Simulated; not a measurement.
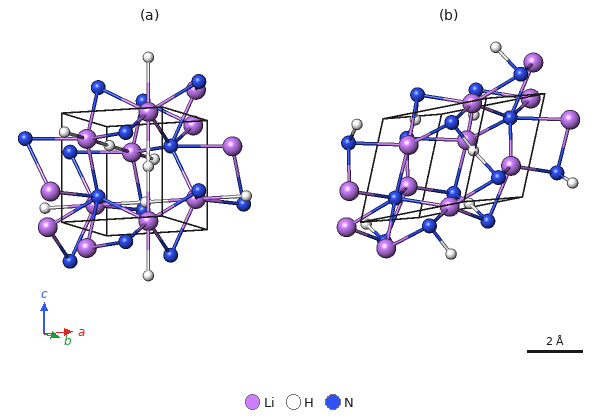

The structure of a crystal of Li$_{3}$H$_{3}$N$_{2}$ (built on the V3Cr3Si2-155 type type) before (left) and after (right) a relaxation, at one scale.

A ball-and-stick model of the cell of the calculation, seen from a free direction.

Computed with DFT, PBEsol, plane waves, PAW.

Input
```yaml
crystal:
  lattice:
    - [2.86165872, 1.65217943, 2.33878914]
    - [-2.86165872, 1.65217943, 2.33878914]
    - [0.0, -3.30435886, 2.33878914]
  atoms:
    - { symbol: Li, position: [0.7497256, 0.25027439, 0.0] }
    - { symbol: Li, position: [0.25027439, 0.0, 0.7497256] }
    - { symbol: Li, position: [0.0, 0.7497256, 0.2502744] }
    - { symbol: H, position: [0.74976393, 0.25023607, 0.5] }
    - { symbol: H, position: [0.25023607, 0.5, 0.74976393] }
    - { symbol: H, position: [0.5, 0.74976393, 0.25023607] }
    - { symbol: "N", position: [0.25083059, 0.25083059, 0.25083059] }
    - { symbol: "N", position: [0.74916941, 0.74916941, 0.74916941] }
kpoints:
  mp_grid: { grid: [6, 6, 6] }
hamiltonian:
  xc: pbesol
scf:
  occupations: { method: fermi_dirac, width: 0.03 }
relax:
  f_tol: 0.01
  cell: {}
  max_steps: 120
```

Command:
```bash
dft run input.yaml --threads 4 --pin off --max-ram 4608MiB --backend cpu --events-out ev --progress --plain --runs-dir out
```

> Summarise the run.

Over 16 accepted moves (19 points after the start) the energy falls by 972 meV per atom. The largest force component goes from 0.53 to 0.00028 eV/Å. Pressure: −17.21 GPa at the start and 0.01 GPa at the end. At 3 points the geometry stayed and the basis and grid were re-selected for the new cell (energy shift of 11.8 meV per atom at most each time). The largest moves relative to the cell, 0.97 Å, are those of H4, H5 and H6. H5 goes along [−1 0 1]. Largest moves by element: H 0.97 Å, N 0.56 Å, Li 0.30 Å. The volume changes by −18.2 %, with a = b = c 4.048 → 3.977 Å (−1.8 %), α 90.0° → 70.7°, β 90.0° → 70.7°, γ 90.0° → 70.7°. Among the contacts that change: H4–N7 2.265 → 1.353 Å, Li1–H5 2.480 → 1.735 Å, Li1–Li2 2.479 → 2.962 Å, Li1–H4 2.024 → 2.362 Å. New near contacts form, among them: Li1–H5 (2.48 → 1.73 Å), Li1–H6 (2.48 → 1.73 Å), Li2–H4 (2.48 → 1.73 Å), Li2–H6 (2.48 → 1.73 Å). Bond angles that change, for instance: Li1–N7–Li2 113.7° → 84.1°, N7–Li2–N8 101.5° → 130.8°, N7–Li2–N8 101.6° → 78.2°. The space group stays R32 (No. 155). Cost: 22 s on 4 threads of Arm Neoverse V1, with other jobs on the host, peak memory 0.39 GiB.
